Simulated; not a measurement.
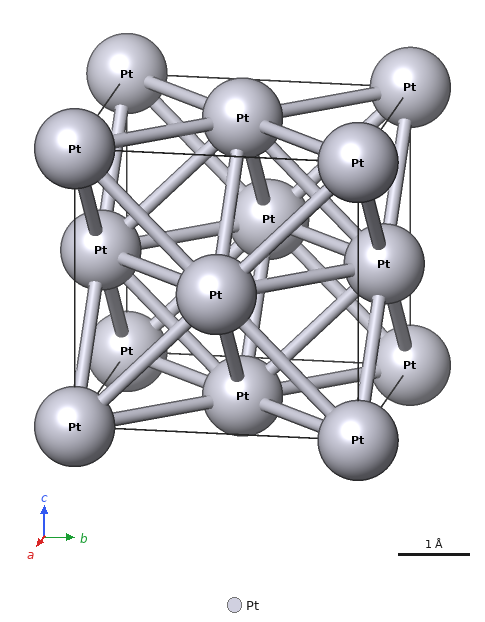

Figure 1. The structure (ball-and-stick view of the cell 4 times as large as that of the calculation, set on its symmetry axes, seen slightly off an axis). Near neighbours in the crystal (not all of them lie inside the picture): Pt has 12 Pt at 2.87 Å.

## Run report: Pt, band-structure calculation

Pt (Fm-3m, 1 atom in the cell), computed with DFT with r2SCAN, PAW plane waves, no spin polarisation.

The structure is a generated one, with these elements put on the sites of a known structure type; it need not be a known phase.

Input:
```yaml
crystal:
  lattice:
    - [0.0, 2.029949, 2.029949]
    - [2.029949, 0.0, 2.029949]
    - [2.029949, 2.029949, 0.0]
  atoms:
    - { symbol: Pt, position: [0.0, 0.0, 0.0] }
  symmetry: { tolerance: 0.0003 }
kpoints:
  mp_grid: { grid: [14, 14, 14], shift: [0, 0, 0] }
  band_path:
    path:
      - [0.0, 0.0, 0.0]
      - [0.5, 0.0, 0.5]
      - [0.625, 0.25, 0.625]
      - [0.375, 0.375, 0.75]
      - [0.0, 0.0, 0.0]
      - [0.5, 0.5, 0.5]
      - [0.5, 0.25, 0.75]
      - [0.5, 0.0, 0.5]
    npoints: 8
magnetization:
  spin_polarized: false
scf:
  occupations: { method: fermi_dirac }
  lower_state_search: "off"
  max_iter: 200
hamiltonian:
  pseudopotentials: { kind: paw }
  xc: r2scan
basis:
  ecutwfc: 500
  fft_grid_basis: typed
output:
  forces: true
  stress: true
  eigenvalues: true
  bader: true
  populations: true
  elf: true
  write_potential: true
  volumetric_format: npy
  dos:
    e_range: [-12, 8]
    de: 0.05
    projected: { site_lists: { Pt: [Pt] } }
checkpoint:
  read: saved_state
```

Machine: 1 thread of an x86-64 CPU, shared host.

Command:
```bash
dft run input.yaml --threads 1 --pin off --max-ram 2560MiB --backend cpu --events-out ev --progress --plain --runs-dir out
```

Output:
```
Engine: dft, x86_64-unknown-linux-gnu
Pseudopotentials: kind: paw
Pseudopotential: Pt, paw, valence charge 18, recommended cutoff 500 eV (meta_gga), Pt.paw
Functional definition: r2SCAN
  parameter k0 = 0.174
  parameter k1 = 0.065
  parameter a1 = 4.9479
  exchange = r2scan_x(k0 = k0, k1 = k1, a1 = a1)
  correlation = r2scan_c
Crystal: 1 atoms, lattice volume = 16.730 Å³
Basis set: ecut = 500 eV, 411 PW (Γ), exchange–correlation on 96×96×96 points (64 copies of the dense FFT grid, shifted against one another)
Bands: 13, of which v1, the nominal top of the filled ones, is band 9 counted from 1 (8 counted from 0)
Symmetry: 48 space group operations
Space group: Fm-3m (ITA 225), of the structure as read, at distance tolerance 7.7e-4 Å
k-points: 104 of 2744
Non-local potential: Pt, projectors of the file, l = 0: 3, l = 1: 2, l = 2: 2, l = 3: 1
PAW form: soft (Blöchl's): semilocal exchange-correlation on the pseudo side does not see the compensation charge
PAW frozen core: Pt, regenerated for the run's functional (the file was generated under x = pbe(κ = 0.804, μ = 0.2195149727645171), c = pbe(β = 0.06672455060314922))
PAW one-centre angular grid: Pt, 590 points (default); XC on 160 Gauss nodes
Initial density: read from a saved state, or passed on in memory by an earlier SCF of this step, an earlier step, the calling program or the single point that the run made first
Initial wavefunctions: pseudopotential atomic-orbital guess
Functional: x = r2scan, c = r2scan; τ floored in thin density (d = 2e-4 eV/Å³)
iter 1 solved again at ethr=2.72e-6 eV; its pass at ethr=3.10e-3 eV (dr2=4.90e-4 eV) is discarded
SCF iter   1: F=-12536.728338 eV  HF=-12536.716071 eV  |F-HF|=1.23e-2  |Δ(HF+E_count)|=         —  Δρ=2.59e-3  dr2=4.74e-4  dr2_τ=4.06e-3  ethr=2.72e-6  ⟨swp⟩=2.5  Hψ=11051  notcnv=0
preconditioner: auto → none  [metal: Δε(μ)=0.027 eV  Ē_g=13.796 eV  σ=0.100 eV  W_gap=0.07  n_scr=8 (ndim 8)  ℏωp=28.7 eV  f_vac=0.000  D(μ)=1.78/eV (n_scr^D=26)]
SCF iter   2: F=-12536.729127 eV  HF=-12536.728911 eV  |F-HF|=2.16e-4  |Δ(HF+E_count)|=   1.28e-2  Δρ=1.30e-3  dr2=5.96e-5  dr2_τ=6.59e-5  ethr=2.63e-6  ⟨swp⟩=2.0  Hψ=3118  notcnv=0
SCF iter   3: F=-12536.729135 eV  HF=-12536.729080 eV  |F-HF|=5.44e-5  |Δ(HF+E_count)|=   1.70e-4  Δρ=6.28e-4  dr2=1.27e-5  dr2_τ=1.19e-5  ethr=3.31e-7  ⟨swp⟩=2.0  Hψ=1887  notcnv=0
SCF iter   4: F=-12536.729138 eV  HF=-12536.729138 eV  |F-HF|=5.21e-7  |Δ(HF+E_count)|=   5.78e-5  Δρ=4.58e-5  dr2=9.25e-8  dr2_τ=8.52e-8  ethr=5.56e-10  ⟨swp⟩=6.9  Hψ=10009  notcnv=0
SCF 1 converged in 4 iterations: F = -12536.729138 eV  dr2 = 9.25e-8
  greatest PAW one-centre occupation: 1.000 electrons in one spin orbital (limit 2), on the Pt atom at site 0 (counted from 0), in its partial waves of l = 0
```

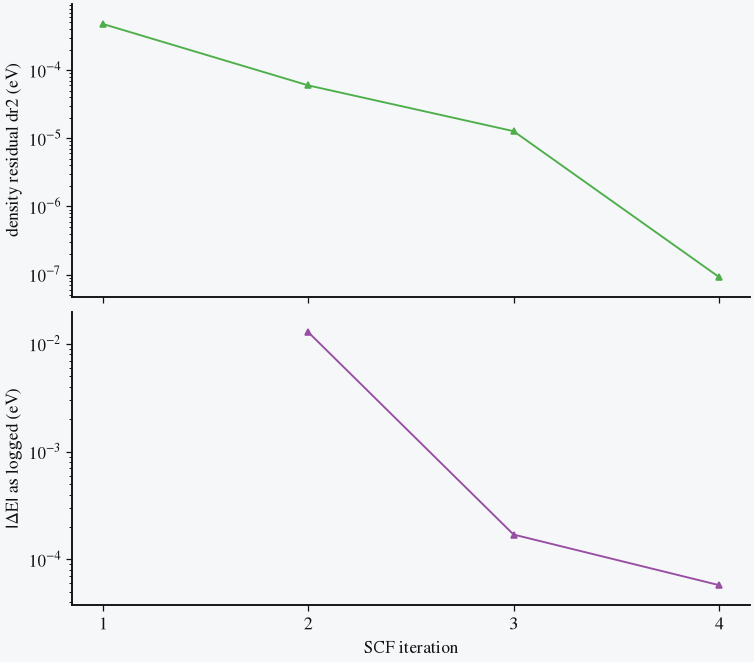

Figure 2. Convergence of the self-consistent field: density residual dr2 and size of the energy change against the SCF iteration. The residual falls at every step.

```
NSCF: frozen V_eff on 57 k-points
SCF converged after 4 iterations
Free energy (F): -12536.729138 eV
Harris-Foulkes:  -12536.729138 eV  (|F-HF|=5.21e-7)
Internal energy: -12536.672536 eV  (E = F + TS)
E sigma→0 (E₀):  -12536.700837 eV
Entropy (-TS):   -0.056602 eV (-56.602 meV/atom)
Fermi energy:    20.078657 eV
--- Per-component energies (eV) ---
  E_band       = -193.170930
  E_kinetic    = 634.972009
  E_local      = -1602.604660  (includes V_loc(G=0)·N_el)
  E_nonlocal   = 202.240867
  E_hartree    = 591.885682
  E_xc         = -248.863981
  E_vxc        = -335.704717  (∫ρ·V_xc dr)
  E_paw        = -9479.693840  (= ΣΔE_a)
  E_vpaw       = -297.342419  (= ΣTr[D̂ρ^β])
  E_aug_tail   = 0.000130  (compensation charges beyond the density's cutoff)
  E_vtau       = 21.492606  (kinetic-family band-sum trace: ∫τ·v_τ [+ j·A + Jᵃ·Aᵃ] dr)
  E_ewald      = -2634.377249
  E_core_change = -0.231494  (= ΣΔE_core)
  E_smearing   = -0.056602  (= −TS)
  E_closure    = 0.000000  (closes the sum)
  Σ components = -12536.729138   (vs F -12536.729138, Δ=0.00e0)
--- Forces (eV/Å), atoms counted from 1 ---
  atom   1  Pt    -0.00000000     0.00000000     0.00000000
  max |Σ_I F_I| component: 7.81e-32 eV/Å
--- Stress (GPa, compression-positive) ---
      -18.796396      -0.000000       0.000000
        0.000000     -18.796396       0.000000
        0.000000      -0.000000     -18.796396
  P = ⅓ Tr σ = -18.7964 GPa (-187.964 kbar)
--- Band table (eV; the first three rows and the last of 104) ---
  k-point 0: bands = ["-80.0920", "-33.5278", "-33.5278", "-33.5278", "10.7584", "16.7717", "16.7717", "16.7717", "18.5848", "18.5848", "35.6599", "40.2253", "40.2253"]
  k-point 1: bands = ["-80.0909", "-33.5452", "-33.5303", "-33.5303", "10.9523", "16.6956", "16.8439", "16.8439", "18.5494", "18.5494", "35.9260", "39.2111", "40.4906"]
  k-point 2: bands = ["-80.0878", "-33.5936", "-33.5375", "-33.5375", "11.5047", "16.5237", "17.0098", "17.0098", "18.5026", "18.5026", "36.4992", "37.2794", "41.2316"]
  k-point 103: bands = ["-80.0621", "-33.7795", "-33.7359", "-33.6611", "15.0784", "15.6321", "16.6653", "18.4418", "20.5089", "26.9498", "27.3531", "29.1377", "31.9082"]
--- Löwdin populations: 1 site ---
  site symbol       q [e]
     0     Pt     17.8717
  spilling = 0.007130 (of n_electrons = 18.000000)
--- Bader charges: 1 site ---
  site symbol  charge [e]  shift [e]
     0     Pt      0.0000     0.0000
  estimated error of the sums over rays = 4.9e-7 e
```

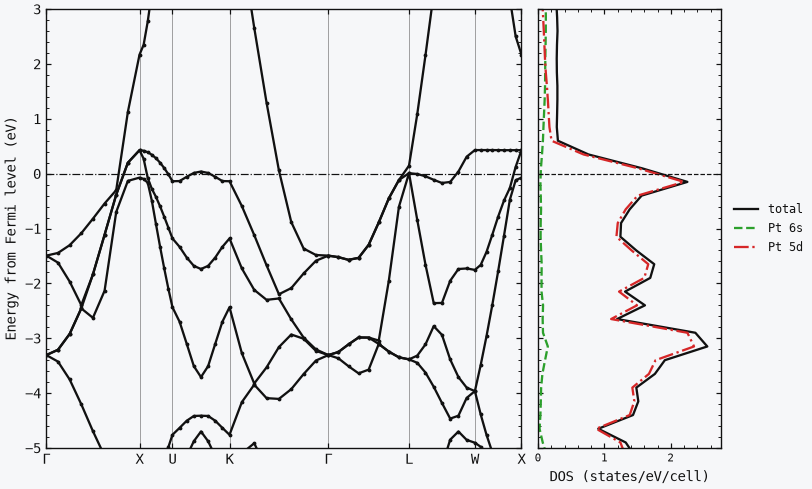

Figure 3. Band structure along Γ–X–U–K–Γ–L–W–X and density of states (projected on Löwdin-orthogonalised atomic shells), with energies from the Fermi level. Bands cross the Fermi level: a metal at this level of theory.

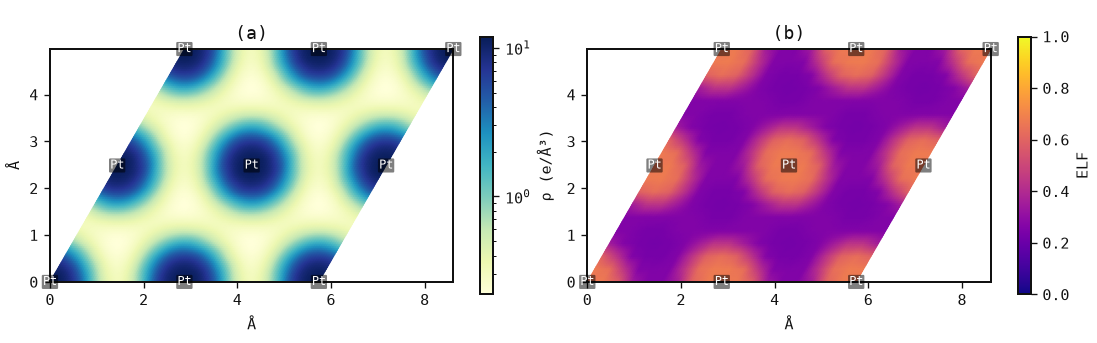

Figure 4. (a) valence pseudo-density; (b) electron localisation function on the plane of lattice vectors 2 and 3 of the input at fractional height 0.000 along vector 1, 2 × 2 cells, interpolated from points about 0.3 Å apart. The plane passes within 0.2 Å of Pt sites. The density in this plane falls to 0.22 e/Å³ at its lowest. The fields are smooth PAW fields, not the true ones close to the nuclei.

Key numbers:

- outcome: converged
- space group (tolerance 0.01 Å): Fm-3m (225)
- electrons treated: 18
- free energy: −12536.7291 eV
- Fermi energy: 20.079 eV
- pressure: −18.80 GPa
- electronic character: metal
- largest force (length of the vector): under 0.001 eV/Å
- wall time: 5.9 s
- peak memory: 0.41 GiB

Remarks:

Spin–orbit coupling is left out, which matters for Pt. The cell is under a tension of 18.8 GPa at this level, so it is not at its volume of zero pressure.
